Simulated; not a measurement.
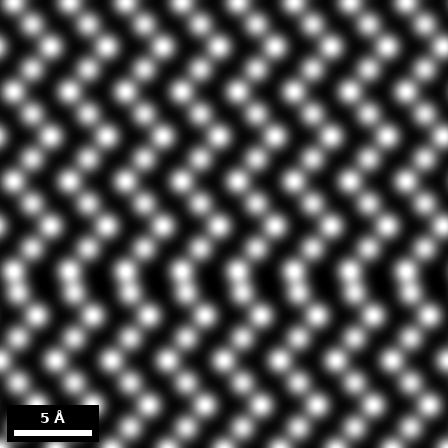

Z-contrast image of BiPt (P6_3/mmc, No. 194) along [100]. The image is simulated as a sum over atoms of Z^1.7, blurred by a 1.30 Å probe (no channelling). The probe carries 25 % of its weight in a tail 2.5 times as wide.

One planar defect was built into the perfect crystal by geometry alone, without relaxation. Host structure: coordinates from a relaxation (final pressure about 9.7 GPa) with DFT, PAW plane waves, pbe; the starting structure was generated, so it need not be a known form of this composition.

Question: Find the planar defect and say what kind it is.

Answer: A planar fault (a stacking fault or antiphase boundary) runs horizontally about 18 Å below the top edge. The part above it is shifted along the boundary by 1/4 of the 3.62 Å repeat of the rows (0.9 Å to the right, the same as 2.7 Å to the left); both parts keep the same orientation.

The run behind this (4 atoms in its input) took 25 s of wall time on 2 threads (processor not recorded). Command: `dft run input.yaml --threads 2 --pin off --max-ram 2560MiB --backend cpu --events-out ev --progress --plain --runs-dir out`. The program was a development build.
